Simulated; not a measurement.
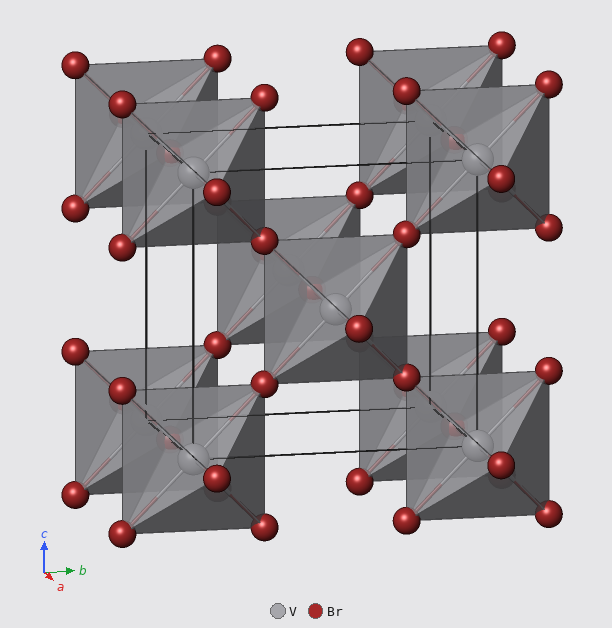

This polyhedral model is shown slightly off an axis. One unit cell is framed, with atoms on its boundary repeated. Some atoms of the next cells are drawn as well. Cell: a = 5.02 Å, b = 7.20 Å, c = 7.20 Å, α = 90.00°, β = 90.00°, γ = 90.00°.

Provenance: a structure type filled with these elements by a generator (whether the compound takes this form wasn't checked). Earlier steps of the study, as a rule a relaxation of our own, may have changed the cell and positions, so they can lie some per cent off the listed ones. A calculation with the program used it as input.

Q: Summary of the structure:

A: The formula is VBr$_{3}$. Strictly the space group is P4/mmm (No. 123, within 0.01 Å). It is a distorted form of a primitive cubic structure, space group Pm-3m (No. 221) within 0.25 Å: ReO₃ type. The cell comprises 2 formula units: 2 V, 6 Br. The polyhedra are VBr6 octahedra; they share corners. The coordination shell of V holds six Br in an octahedral arrangement at about 2.5 Å. The coordination shell of Br holds two V in a linear arrangement at about 2.5 Å. The bonds build a three-dimensional framework.

Electronic-structure method: DFT PBE, scalar-relativistic, plane waves, PAW. Parameters: a kinetic-energy cutoff of 420 eV, k-points about 0.22 Å⁻¹ apart, Gaussian smearing of 0.05 eV, collinear spins.

Q: Which atoms carry magnetic moments in this run, and how do they order?

A: The state reached is antiferromagnetic. Sizes: V 1.7 μB; net moment 0.0 μB in the run's cell of 8 atoms.

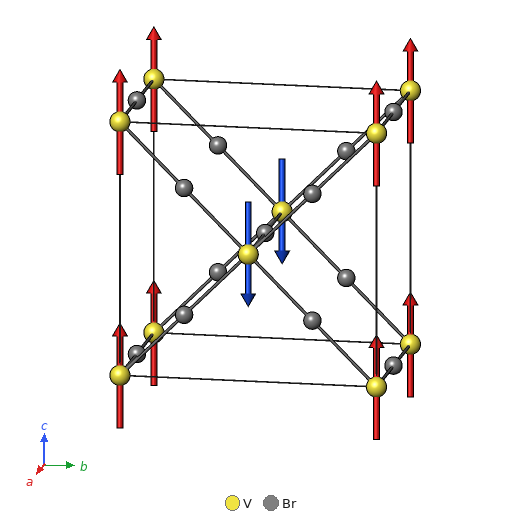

Site moments above 0.25 μB as arrows, small induced ones on non-metal atoms left out (red along the largest or up, blue against, purple across). The run's cell of 8 atoms is drawn in a reduced setting, so axes and origin can differ from the first picture.

Q: What is the band gap, if any?

A: No gap: in this calculation bands cross the Fermi level.

Q: Predict the Bader charges.

A: V +1.48 e; Br -0.51 to -0.47 e.

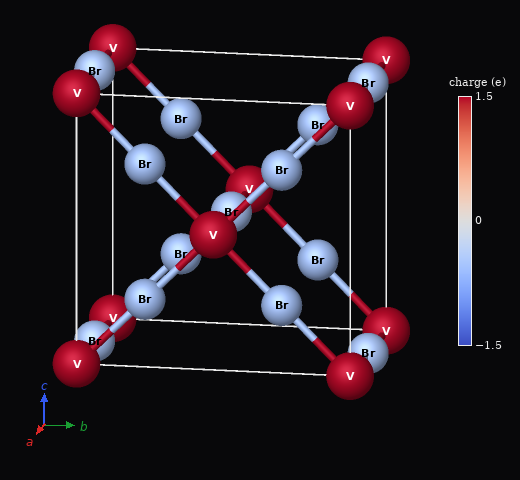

The atoms coloured by those charges. The run's cell of 8 atoms is drawn in a reduced setting, so axes and origin can differ from the first picture.

Q: Can this geometry be taken as optimised?

A: Yes. All forces vanish to within 0.01 eV/Å. The pressure is 0.0 GPa, close to zero.

Cost: the run behind this (8 atoms in its input, 3 SCF iterations) took 3.5 min of wall time on 2 threads of Arm Neoverse V1, with a peak memory of 2.2 GiB. Launch command: `dft run input.yaml --threads 2 --pin off --max-ram 2662MiB --backend cpu --events-out ev --progress --plain --runs-dir out`. The host was shared with other jobs. The program was a development build.
